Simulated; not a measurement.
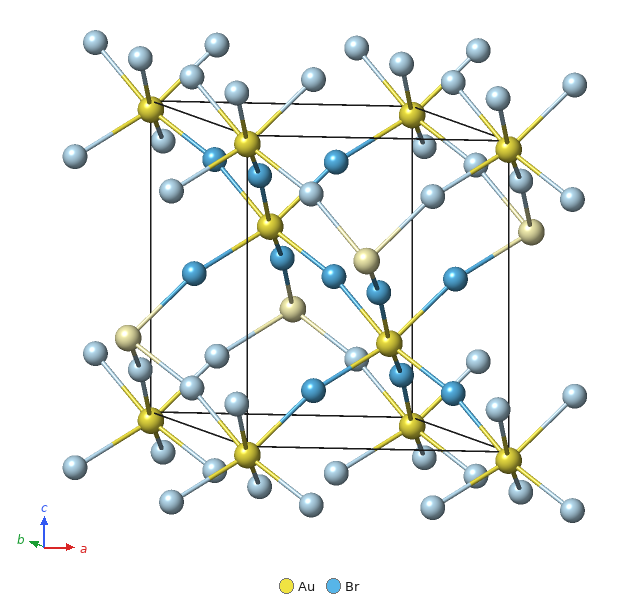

We look at a ball-and-stick model of the crystal slightly off an axis. The outline marks the conventional unit cell. Bonds that leave the box are completed with the atoms at their other ends, in fainter colours. Cell: a = 7.50 Å, b = 7.50 Å, c = 8.92 Å, α = 90.00°, β = 90.00°, γ = 120.00°.

The cell started as a structure type filled with these elements by a generator (whether the compound takes this form wasn't checked). Earlier steps of the study, as a rule a relaxation of our own, may have changed the cell and positions, so they can lie some per cent off the listed ones. It was run through an electronic-structure code as a DFT input.

Question: What is this?

Answer: It has the composition AuBr₃. Space group R3m (No. 160), lattice rhombohedral (trigonal R). With Z = 3, the cell contains 3 Au, 9 Br. Around each Au lie six Br in a distorted octahedral arrangement at about 2.6 Å. Br is linked to two Au at about 2.6 Å. The bonds build a three-dimensional framework.

Results below were computed with DFT PBE, scalar-relativistic, plane waves, PAW; the settings were 420 eV cutoff, k-points about 0.10 Å⁻¹ apart, Gaussian smearing of 0.1 eV, no spin polarisation.

Question: Predict the gap.

Answer: No gap: in this calculation bands cross the Fermi level.

Question: Predict the Bader charges.

Answer: Au +0.45 e; Br -0.15 e.

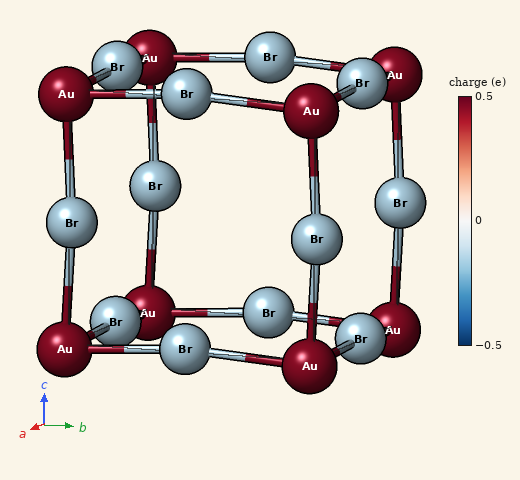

The atoms coloured by those charges. The run's cell of 4 atoms is drawn, so axes and origin can differ from the first picture.

Question: Is the structure relaxed at this level of theory?

Answer: Yes. The largest force is 0.01 eV/Å. The pressure is 0.0 GPa, close to zero.

Timing: the PBE single point behind this (4 atoms in its input) took 7 min of wall time on one thread of Intel Xeon at 2.5 GHz (Skylake/Cascade Lake), with a peak memory of 1.2 GiB. Command: `dft run input.yaml --threads 1 --pin off --max-ram 2560MiB --backend cpu --events-out ev --progress --plain --runs-dir out`. The host was shared with other jobs. The program was a development build.
